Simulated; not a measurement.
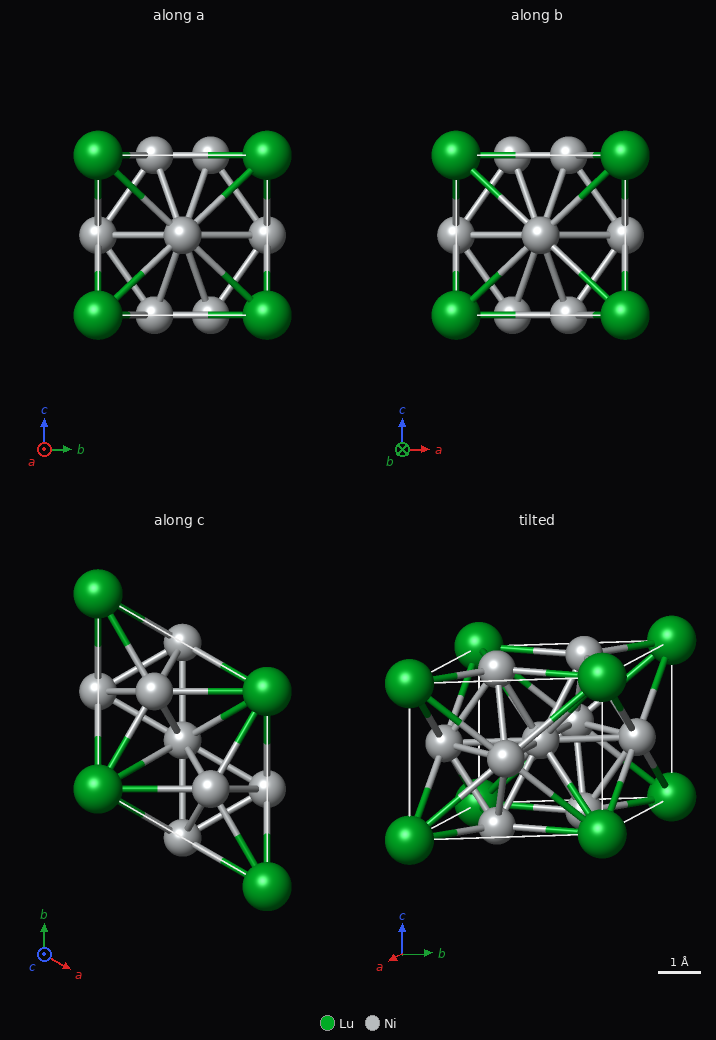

This ball-and-stick model is shown along the a axis, along the b axis, along the c axis and slightly off an axis. The parallelepiped is the conventional unit cell.

Lattice parameters: a = 4.7584 Å, b = 4.7584 Å, c = 3.8991 Å, α = 90.000°, β = 90.000°, γ = 120.000°.

> Set out the cell and atoms as a CIF with its space group and independent sites.

```cif
data_structure
_symmetry_space_group_name_H-M 'P 6/m m m'
_symmetry_Int_Tables_number 191
_cell_length_a 4.7584
_cell_length_b 4.7584
_cell_length_c 3.8991
_cell_angle_alpha 90.000
_cell_angle_beta 90.000
_cell_angle_gamma 120.000
_cell_volume 76.46
loop_
_atom_site_label
_atom_site_type_symbol
_atom_site_symmetry_multiplicity
_atom_site_Wyckoff_symbol
_atom_site_fract_x
_atom_site_fract_y
_atom_site_fract_z
_atom_site_occupancy
Lu1 Lu 1 a 0.0000 0.0000 0.0000 1
Ni1 Ni 2 c 0.3333 0.6667 0.0000 1
Ni2 Ni 3 g 0.5000 0.0000 0.5000 1
```

Provenance: a structure type filled with these elements by a generator (whether the compound takes this form wasn't checked). The geometry comes from a coarse first relaxation with DFT PBEsol, scalar-relativistic, plane waves, PAW.

Cost: the PBEsol cell relaxation behind this (6 atoms in its input) needed 26 s on 8 threads of Arm Neoverse V2, with a peak memory of 0.78 GiB. The command was `dft run input.yaml --threads 8 --pin off --max-ram 14336MiB --backend cpu --events-out ev --progress --plain --runs-dir out`. The host was shared, so the time is rough. The program was a development build.
